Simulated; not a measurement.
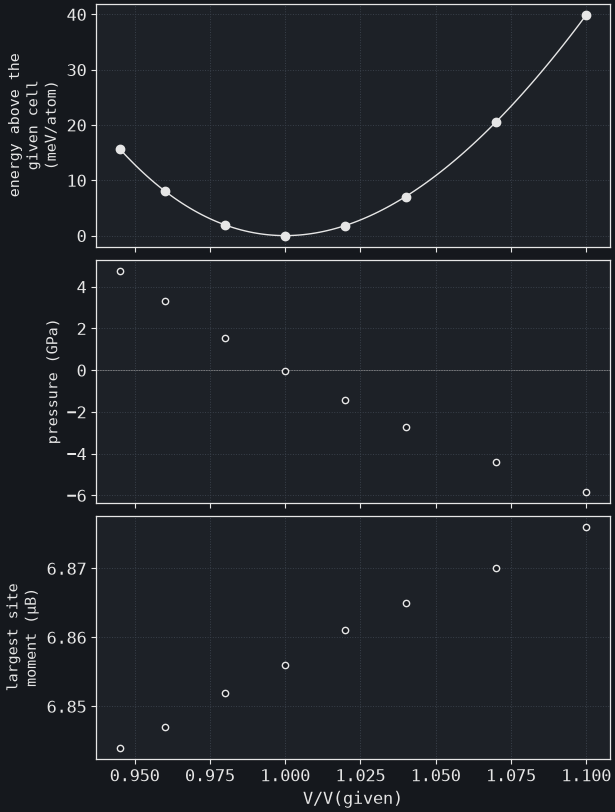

Energy above the given cell, pressure and largest site moment against V/V(given) for Gd₂TeO₂, space group I4/mmm (No. 139) (cell built by us, not taken from a database).

V(given) is 20.22 Å³/atom.

A third-order Birch–Murnaghan fit gives V0 = 20.22 Å³/atom, B0 = 74.6 GPa and B′ = 4.3. The energy above the given cell is 15.70 meV/atom at V/V(given) 0.945 and 39.90 meV/atom at 1.100; the lowest computed point is at V/V(given) 1.000 (0.00 meV/atom), and no other minimum shows. The pressure falls from 4.8 GPa at V/V(given) 0.945 to −5.8 GPa at 1.100, and changes sign near 1.000. The largest site moment rises from 6.844 μB at V/V(given) 0.945 to 6.876 μB at 1.100.

Computed with an electronic-structure code: plane-wave density functional theory, PAW datasets, Gaussian smearing 0.05 eV: equation of state, the given cell scaled in volume with shape and atoms relaxed at each volume (as far as symmetry leaves them free); third-order Birch-Murnaghan fit. Level: PBE+U, collinear spin. Hubbard U_eff: Gd 6 eV. The state reached is ferromagnetic.

PAW set soft_2; wave cutoff 420 eV; k mesh 8×8×8.

Cell as given: a = 6.953 Å, b = 6.953 Å, c = 6.953 Å, α = 146.66°, β = 146.66°, γ = 47.86°; 5 atoms.

Limits of the calculation: another magnetic order tried lies slightly lower; not tested for a lower state; state of the open shells carried from another run.

Run times: 8 of the runs behind this (inputs of 5 atoms) needed 53 to 68 s of wall time each (median 56 s), on 4 threads of Arm Neoverse V1. Launch command: `dft run input.yaml --threads 4 --pin off --max-ram 8192MiB --backend cpu --events-out ev --progress --plain --runs-dir out`. The hosts were shared with other jobs. The program was a development build.
